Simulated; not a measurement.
**Single-point calculation, with input and output: Ga32As22P10 (part 2 of 2)**

Ga32As22P10 (P1, 64 atoms in the cell); DFT, HSE06, PAW, plane waves; cutoff 420 eV, 1×1×1 k-mesh, Fermi–Dirac smearing of 0.01 eV. The structure was built on a prototype by a generator; it need not be a known phase.

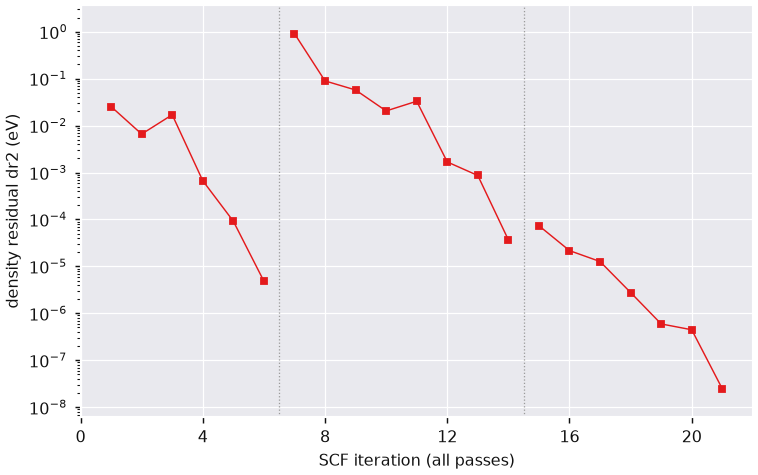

Figure 1. Convergence of the self-consistent field: density residual dr2 against the SCF iteration. The run starts with a semilocal functional; after that each stretch between dotted lines is one SCF of the hybrid functional between two exact rebuilds of the exchange operator by the outer loop. Early passes are stopped at a loose threshold. The passes take 6, 8 and 7 iterations.

```
hybrid outer 2: dexx = +3.728e-5 eV, tail = 7.01e-7 eV, Δε = 3.31e-3 eV (about 1.01e-4 eV left of the loop's levels), ΔF = 6.64e-3 eV/Å (tail 9.05e-4)
NSCF: frozen V_eff on 1 k-points
hybrid SCF converged: 2 outer / 15 inner (+6 warm-up), last move |dexx| = 3.73e-5 eV, tail = 7.01e-7 eV
Stability not checked: this state was not tested for a lower state beside it, because the functional holds exact exchange (a hybrid, or Hartree-Fock), whose exchange loop this test does not read (fock_operator; see scf.lower_state_search)
Free energy (F): -235516.028056 eV
Harris-Foulkes:  -235516.028056 eV  (|F-HF|=1.66e-8)
Internal energy: -235516.028056 eV  (E = F + TS)
E sigma→0 (E₀):  -235516.028056 eV
Fermi energy:    8.362598 eV
--- Per-component energies (eV) ---
  E_band       = -9511.019602
  E_kinetic    = 6652.375482
  E_local      = -112484.340621  (includes V_loc(G=0)·N_el)
  E_nonlocal   = -773.240071
  E_hartree    = 55870.677395
  E_xc         = -3679.588810
  E_vxc        = -3374.837280  (∫ρ·V_xc dr)
  E_exx        = -2970.028138  (= α·E_x^exact, valence–valence)
  E_paw        = -107733.900909  (= ΣΔE_a)
  E_vpaw       = -5332.268115  (= ΣTr[D̂ρ^β])
  E_aug_tail   = -0.003489  (compensation charges beyond the density's cutoff)
  E_ewald      = -70384.088901
  E_core_change = -13.890011  (= ΣΔE_core)
  E_smearing   = -0.000000  (= −TS)
  E_closure    = 0.000018  (closes the sum)
  Σ components = -235516.028056   (vs F -235516.028056, Δ=2.91e-11)
--- Forces (eV/Å), atoms counted from 1 ---
  atom   1  Ga     0.01985763     0.01261553    -0.00109027
  atom   2  Ga    -0.01463657     0.01149912     0.01882925
  atom   3  Ga    -0.00786512    -0.00986111    -0.02758162
  atom   4  Ga    -0.01648036     0.01048955     0.00890345
  atom   5  Ga     0.00474899     0.00450861    -0.00729425
  atom   6  Ga    -0.00767477     0.00937237     0.01755179
  atom   7  Ga     0.01521022     0.01294926    -0.01067535
  atom   8  Ga     0.01215049    -0.00730307     0.02171651
  atom   9  Ga    -0.01408372    -0.01214471    -0.01145818
  atom  10  Ga     0.02037602    -0.01156976     0.02201671
  atom  11  Ga     0.01433083     0.01649458    -0.02354860
  atom  12  Ga     0.00642693     0.00631964     0.01641450
  atom  13  Ga    -0.01882716    -0.00920557    -0.00653493
  atom  14  Ga    -0.00433744     0.00158269     0.00249223
  atom  15  Ga    -0.02018106    -0.00737079    -0.01966561
  atom  16  Ga     0.00367362    -0.00732259     0.01014193
  atom  17  Ga     0.01854656     0.00946401    -0.00935575
  atom  18  Ga     0.01064956    -0.00245868     0.00071359
  atom  19  Ga    -0.00234711     0.00416270    -0.00144634
  atom  20  Ga     0.01543617    -0.00781149     0.00635341
  atom  21  Ga    -0.00226120     0.02196094     0.00535257
  atom  22  Ga    -0.00926999    -0.00141441    -0.00575393
  atom  23  Ga    -0.01783230     0.00953799     0.01276950
  atom  24  Ga     0.00001482    -0.00411250     0.00400266
  atom  25  Ga    -0.00609448    -0.03193682    -0.01556286
  atom  26  Ga     0.00842218     0.01026600    -0.00116999
  atom  27  Ga    -0.01611724    -0.01826505     0.02687324
  atom  28  Ga    -0.00882608     0.01136088     0.01700771
  atom  29  Ga     0.01817123    -0.00923485     0.01183978
  atom  30  Ga     0.00181223    -0.00632767     0.00906135
  atom  31  Ga    -0.00000348     0.00411317    -0.02766176
  atom  32  Ga    -0.00114926     0.00005512    -0.00897249
  atom  33  As     0.00105851    -0.00416089     0.00099556
  atom  34  As    -0.00076204     0.00060668    -0.00358019
  atom  35  As    -0.00082196    -0.00632291     0.01934171
  atom  36  As     0.00204912     0.00862431    -0.02087321
  atom  37  As     0.00347140    -0.00220928    -0.00083952
  atom  38  As     0.01800727    -0.00122845    -0.00203435
  atom  39  As    -0.00822959    -0.00394192    -0.01354936
  atom  40  As    -0.00964346    -0.01153374     0.00857248
  atom  41  As    -0.00740043     0.01562836     0.00990035
  atom  42  As    -0.00333128     0.00105774    -0.01220674
  atom  43  As     0.01882215    -0.01949830    -0.01829633
  atom  44  As    -0.00618707     0.00029773    -0.01161528
  atom  45  As    -0.02838078    -0.00610863    -0.00294913
  atom  46  As    -0.00219027     0.00377232     0.02410663
  atom  47  As    -0.00410149     0.00658030     0.00061116
  atom  48  As     0.00726885    -0.00032184    -0.00134620
  atom  49  As    -0.00509471    -0.00720724    -0.00532286
  atom  50  As    -0.00879586    -0.00763218     0.00764268
  atom  51  As     0.00425765     0.00166164     0.00234982
  atom  52  As     0.00885530    -0.00867952    -0.01121597
  atom  53  As     0.00308705     0.02325708    -0.00552074
  atom  54  As    -0.00098837    -0.01839240     0.01298986
  atom  55  P      0.00993922     0.00409061     0.00291123
  atom  56  P     -0.01196497    -0.00288413    -0.00058251
  atom  57  P     -0.00378711    -0.00745880     0.00135954
  atom  58  P      0.01336018     0.01410783     0.01145944
  atom  59  P     -0.00037361     0.00985397     0.00028365
  atom  60  P      0.00157782    -0.00958553    -0.00825116
  atom  61  P      0.01443477    -0.00186467     0.00737655
  atom  62  P     -0.00275310     0.00265868     0.00414521
  atom  63  P     -0.01305774     0.01081349    -0.02005679
  atom  64  P      0.00982963     0.00559172    -0.01012260
  max |Σ_I F_I| component: 4.88e-5 eV/Å
--- Band table (eV) ---
  k-point 0: bands = ["-30.9343", "-30.9335", "-30.9326", "-30.9312", "-30.9307", "-30.9303", "-30.9267", "-30.9259", "-30.9247", "-30.9238", ... 268 levels left out ..., "-4.6172", "-4.6079", "-4.5986", "-4.5811", "-4.5777", "-4.5734", "-4.5664", "-4.5566", "-4.5395", "-4.5313", "-4.5119", "-4.4255", "-4.4021", "-4.3756", "-4.3739", "-3.5800", "-3.5602", "-3.5571", "-3.5159", "-3.4861", "-3.4669", "-3.4321", "-3.4230", "-3.4106", "0.0525", "0.0657", "0.0714", "0.1875", "0.2061",
      "0.2281", "0.2315", "0.2902", "0.2988", "0.3144", "0.3310", "0.3470", "0.3556", "1.3726", "1.3790", "1.3953", "1.4098", "1.4292", "1.4332", "1.4444", "1.4667", "1.4721", "1.4831", "1.4876", "1.5049", "3.2219", "3.2306", "3.2356", "3.2491", "3.2551", "3.2610", "3.5038", "3.5222", "3.5440", "3.5579", "3.6071", "3.6648", "3.6895", "3.7419", "3.7657", "3.7800", "3.7861", "3.7912", "3.8118", "3.8255",
      "3.8307", "3.8391", "3.8499", "3.8573", "3.8612", "3.8754", "3.8852", "3.8947", "3.9012", "3.9248", "4.4934", "4.5180", "4.5232", "4.5304", "4.5370", "4.5472", "5.4937", "5.5321", "5.5431", "5.5652", "5.5795", "5.5836", "5.5945", "5.6199", "5.6255", "5.6787", "5.7111", "5.7171", "5.9611", "5.9643", "5.9924", "6.0025", "6.0447", "6.0532", "6.1045", "6.1113", "6.1147", "6.1552", "6.2055", "6.2257",
      "6.2649", "6.2724", "6.2960", "6.3130", "6.3164", "6.3263", "6.3371", "6.3644", "7.4355", "7.4410", "7.4447", "9.2731", "9.4192", "9.4229", "9.4281", "9.4321", "9.5230", "9.5580", "9.5901", "9.8128", "9.8268", "9.8386", "10.1705", "10.1959", "10.2035", "10.2110", "10.2265", "10.2341", "11.0604", "11.0766", "11.0968", "11.1001", "11.1084", "11.1212", "11.1343", "11.1462", "11.1504", "11.1648", "11.1928", "11.2018",
      "11.6178", "11.6384", "11.6615", "11.6804", "11.7043", "11.7448", "12.0360", "12.0407", "12.0552", "12.7921", "12.8078", "12.8352", "12.8396", "12.8428", "12.8618", "12.8911", "12.8932", "12.9111", "12.9225", "12.9298", "12.9610", "12.9727", "12.9830", "13.0951", "13.1512", "13.1571", "13.2002", "13.2182", "13.2258", "13.8426", "13.8466", "13.8984", "13.9090", "13.9166", "13.9229", "13.9348", "13.9416", "13.9603", "13.9802", "13.9885",
      "13.9992", "14.0167", "14.0191", "14.0356", "14.0492", "14.0664", "14.0705", "14.0848", "14.0909", "14.1125", "14.1229"]
--- Löwdin populations: 64 sites ---
  site symbol       q [e]
     0     Ga     12.8793
     1     Ga     12.8857
     2     Ga     12.8841
     3     Ga     12.8809
     4     Ga     12.8856
     5     Ga     12.8791
     6     Ga     12.8809
     7     Ga     12.8843
     8     Ga     12.8832
     9     Ga     12.8832
    10     Ga     12.8850
    11     Ga     12.8784
    12     Ga     12.8784
    13     Ga     12.8849
    14     Ga     12.8834
    15     Ga     12.8834
    16     Ga     12.8874
    17     Ga     12.8823
    18     Ga     12.8747
    19     Ga     12.8841
    20     Ga     12.8785
    21     Ga     12.8810
    22     Ga     12.8873
    23     Ga     12.8824
    24     Ga     12.8829
    25     Ga     12.8817
    26     Ga     12.8810
    27     Ga     12.8830
    28     Ga     12.8830
    29     Ga     12.8815
    30     Ga     12.8815
    31     Ga     12.8830
    32     As     15.0823
    33     As     15.0789
    34     As     15.0807
    35     As     15.0769
    36     As     15.0813
    37     As     15.0781
    38     As     15.0784
    39     As     15.0804
    40     As     15.0802
    41     As     15.0795
    42     As     15.0792
    43     As     15.0801
    44     As     15.0770
    45     As     15.0787
    46     As     15.0817
    47     As     15.0833
    48     As     15.0803
    49     As     15.0806
    50     As     15.0806
    51     As     15.0797
    52     As     15.0788
    53     As     15.0776
    54      P      5.0648
    55      P      5.0613
    56      P      5.0624
    57      P      5.0612
    58      P      5.0630
    59      P      5.0641
    60      P      5.0594
    61      P      5.0642
    62      P      5.0627
    63      P      5.0609
  spilling = 0.001742 (of n_electrons = 796.000000)
```

Summary

| quantity | value |
| --- | --- |
| outcome | converged |
| space group (tolerance 0.01 Å) | P1 (1) |
| electrons treated | 796 |
| free energy | −235516.0281 eV |
| Fermi energy | 8.363 eV |
| largest force (length of the vector) | 0.036 eV/Å |
| hardware | 1 × NVIDIA GB300, 8 threads of Arm Neoverse-V2, shared host |
| wall time | 46 s (CPU time 2.9 min) |
| peak memory | 5.1 GiB |

The k-point mesh may be coarse for a cell of this size, so the results may not be converged.
